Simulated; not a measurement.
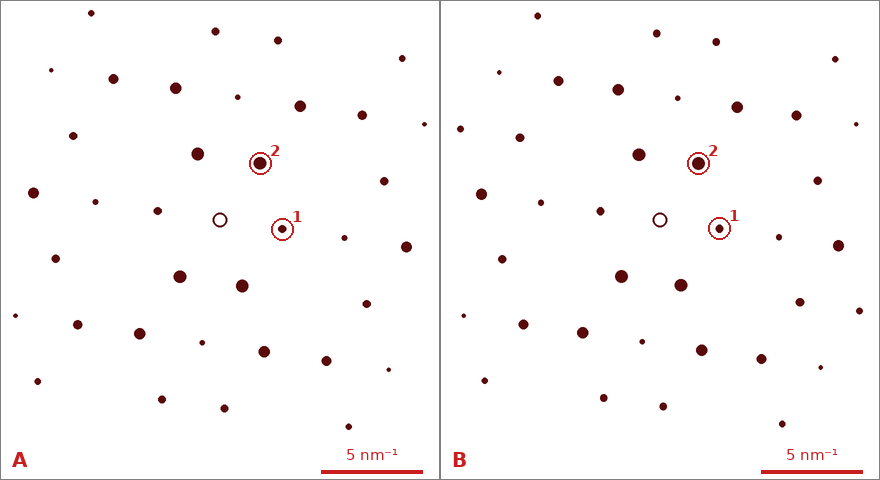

Kinematic electron diffraction patterns (200 kV, B = 0.5 Å², same scale) along [111] of the run's own cell, for the start and the end of one relaxation of SnIr with DFT PBE, scalar-relativistic, plane waves, PAW. k mesh 12×12×6. The start is a generated model structure, and the relaxation ends in the nearest stationary point of its symmetry, not necessarily the ground state. Spot 1 is -1 1 0 and spot 2 is -1 0 1 in both.

Start structure:

```yaml
crystal:
  lattice:
    - [3.86317, 0.00000, 0.00000]
    - [-1.93159, 3.34560, 0.00000]
    - [0.00000, 0.00000, 6.18202]
  atoms:
    - { symbol: Sn, position: [0.00000, 0.00000, 0.00000] }
    - { symbol: Ir, position: [0.33333, 0.66667, 0.25000] }
    - { symbol: Sn, position: [0.00000, 0.00000, 0.50000] }
    - { symbol: Ir, position: [0.66667, 0.33333, 0.75000] }
```

Q: Which pattern belongs to the start structure, and which to the relaxed one?

A: B is the start: its cell gives d(1) = 3.346 Å, d(2) = 2.942 Å and an angle of 63.9°. A is the relaxed structure, with d(1) = 3.201 Å (-4.3 %), d(2) = 2.893 Å (-1.7 %) and 63.1°.

Q: Summarise the relaxation behind the change.

A: The volume changed by +0.1 % to 20.00 Å³ an atom; the fractional coordinates hardly changed; the space group stayed P6_3/mmc (No. 194); the free energy fell by 26 meV an atom. Relaxed cell: a = 3.696 Å, b = 3.696 Å, c = 6.763 Å, α = 90.00°, β = 90.00°, γ = 120.00°.

Cost: the PBE cell relaxation behind this (4 atoms in its input) took 46 s of wall time on one thread of Intel Xeon 6975P-C (Granite Rapids), with a peak memory of 0.52 GiB. The command was `dft run input.yaml --threads 1 --pin off --max-ram 2560MiB --backend cpu --events-out ev --progress --plain --runs-dir out`. The host was shared, so the time is rough. The program was a development build.
